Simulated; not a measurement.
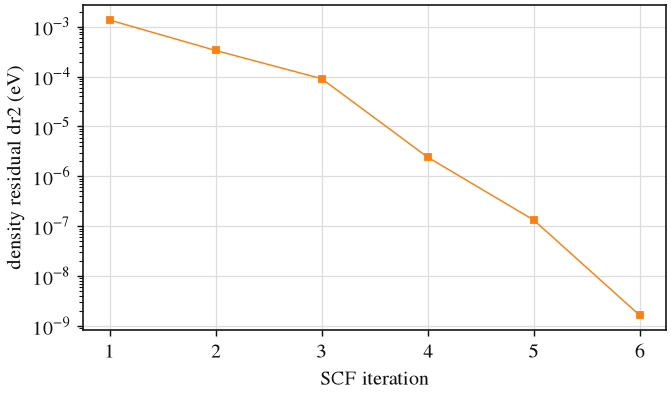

The plot shows the SCF iterations of a calculation: density residual dr2. The starting density is a sum of atomic densities corrected by a trained network.

KF (4 atoms in the cell), run with an electronic-structure code.

```
crystal:
  lattice:
    - [3.661921612, 3.1832e-06, -0.0003403924]
    - [-6.0866e-06, 3.6649437208, -0.0001247775]
    - [-0.2738972686, -0.1081148749, 12.613618567]
  atoms:
    - { symbol: K, position: [0.0226486127, 0.498416767, 0.7521228578] }
    - { symbol: K, position: [0.9773513873, 0.501583233, 0.2478771422] }
    - { symbol: F, position: [0.5226366341, 0.9984220776, 0.7522867749] }
    - { symbol: F, position: [0.4773633659, 0.0015779224, 0.2477132251] }
basis:
  ecutwfc: 420
kpoints:
  mp_grid: { grid: [6, 6, 2] }
hamiltonian:
  xc: pbe
scf:
  occupations: { method: fixed }
  max_iter: 100
output:
  forces: true
  eigenvalues: true
  stress: true
```

Run as:
```bash
dft run input.yaml --threads 1 --pin off --max-ram 2560MiB --backend cpu --events-out ev --progress --plain --runs-dir out
```

Question: How did this run end?

Answer: The run converged; it took 6 iterations. The residual falls at every step. From the first spectrum the program read the system as an insulator and chose the Resta preconditioner.

Question: Is anything amiss with this input?

Answer: The input holds an odd setting (fixed occupations whatever the gap). The SCF closed; whether the result suffers isn't judged here.

Run time: the run behind this (4 atoms in its input) took 5.1 s (wall time) on one thread of AMD EPYC 7B13 (Zen 3), with a peak memory of 0.44 GiB. The host was shared with other jobs. The program was a development build.
